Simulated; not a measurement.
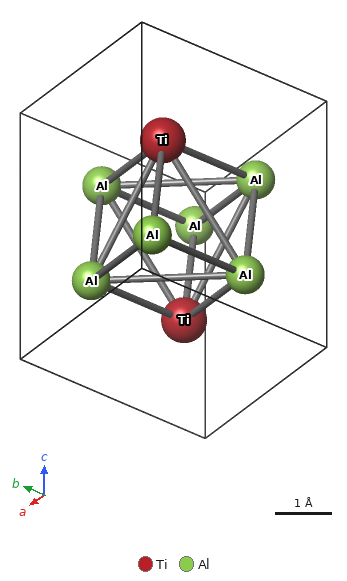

Normal modes of crystalline TiAl$_{3}$ (a generated structure), space group P6₃/mmc (No. 194), at the zone centre. The picture is a ball-and-stick view of the cell of the calculation, seen from a free direction.

All numbers below come from DFT PBE, scalar-relativistic, plane waves, PAW.

Input
```yaml
crystal:
  lattice:
    - [5.5856556385, -2.89e-08, 0.0]
    - [-2.7928277942, 4.8373196942, 0.0]
    - [0.0, 0.0, 4.7100047894]
  atoms:
    - { symbol: Ti, position: [0.3333333333, 0.6666666667, 0.75] }
    - { symbol: Ti, position: [0.6666666667, 0.3333333333, 0.25] }
    - { symbol: Al, position: [0.8342902707, 0.6685805414, 0.75] }
    - { symbol: Al, position: [0.1657097293, 0.3314194586, 0.25] }
    - { symbol: Al, position: [0.3314194586, 0.1657097293, 0.75] }
    - { symbol: Al, position: [0.6685805414, 0.8342902707, 0.25] }
    - { symbol: Al, position: [0.1657097293, 0.8342902707, 0.25] }
    - { symbol: Al, position: [0.8342902707, 0.1657097293, 0.75] }
basis:
  ecutwfc: 420
kpoints:
  mp_grid: { grid: [12, 12, 8] }
hamiltonian:
  xc: pbe
scf:
  occupations: { method: fermi_dirac, width: 0.15 }
output:
  eigenvalues: true
phonons:
  method: dfpt
  eigenvectors: true
  qmesh: [2, 2, 2]
  temperatures: { t_max: 1000, t_step: 100 }
  qpath:
    path:
      - [[0.0, 0.0, 0.0], [0.5, 0.0, 0.0], [0.33333333, 0.33333333, 0.0], [0.0, 0.0, 0.0], [0.0, 0.0, 0.5], [0.5, 0.0, 0.5], [0.33333333, 0.33333333, 0.5], [0.0, 0.0, 0.5]]
      - [[0.5, 0.0, 0.5], [0.5, 0.0, 0.0]]
      - [[0.33333333, 0.33333333, 0.5], [0.33333333, 0.33333333, 0.0]]
    npoints: 8
```

Launched with:
```bash
dft run input.yaml --threads 4 --pin off --max-ram 8192MiB --backend cpu --events-out ev --progress --plain --runs-dir out
```

The frequencies depend somewhat on the k-mesh and the smearing.

**Give the spectrum at this point.**

The calculation's cell holds 8 atoms, so there are 21 optical modes, in 14 levels. The optical modes span 2B₁g + 3E₂g + E₁g + A₂u + A₂g + 2E₁u + E₂u + B₁u + B₂u + A₁g. No level is unstable.

| level | symmetry | frequency (cm⁻¹) | activity |
| --- | --- | --- | --- |
| 1 | B₁g | 118 | silent |
| 2 | E₂g | 165 | Raman-active |
| 3 | E₂g | 195 | Raman-active |
| 4 | E₁g | 204 | Raman-active |
| 5 | A₂u | 232 | infrared-active |
| 6 | A₂g | 237 | silent |
| 7 | E₁u | 249 | infrared-active |
| 8 | E₂u | 265 | silent |
| 9 | B₁u | 271 | silent |
| 10 | B₂u | 309 | silent |
| 11 | B₁g | 314 | silent |
| 12 | A₁g | 332 | Raman-active |
| 13 | E₁u | 337 | infrared-active |
| 14 | E₂g | 345 | Raman-active |

In this calculation the crystal has no gap, so free carriers would screen its infrared response.

The modes drawn as arrows (one member of each degenerate set), 6 of the levels:

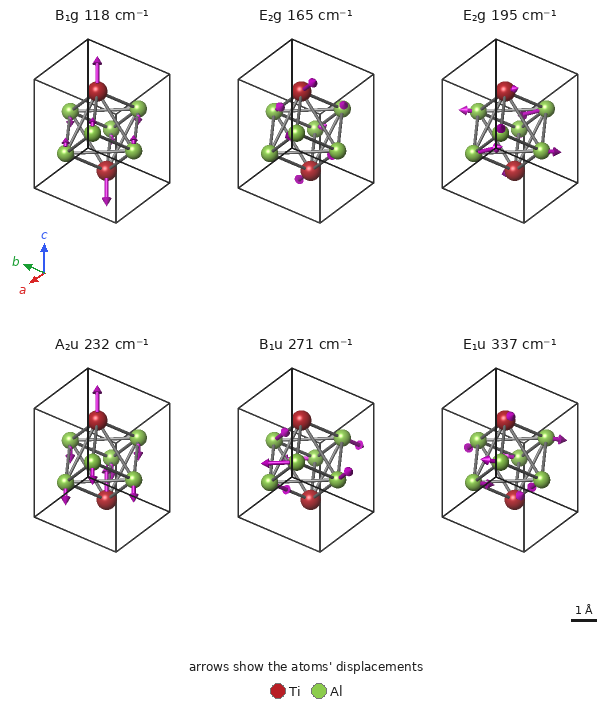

The PBE phonon run behind this took 11 min of wall time on 4 threads of AMD EPYC 7R43 (Zen 3), with a peak memory of 3.4 GiB. The host was shared with other jobs. The program was a development build.
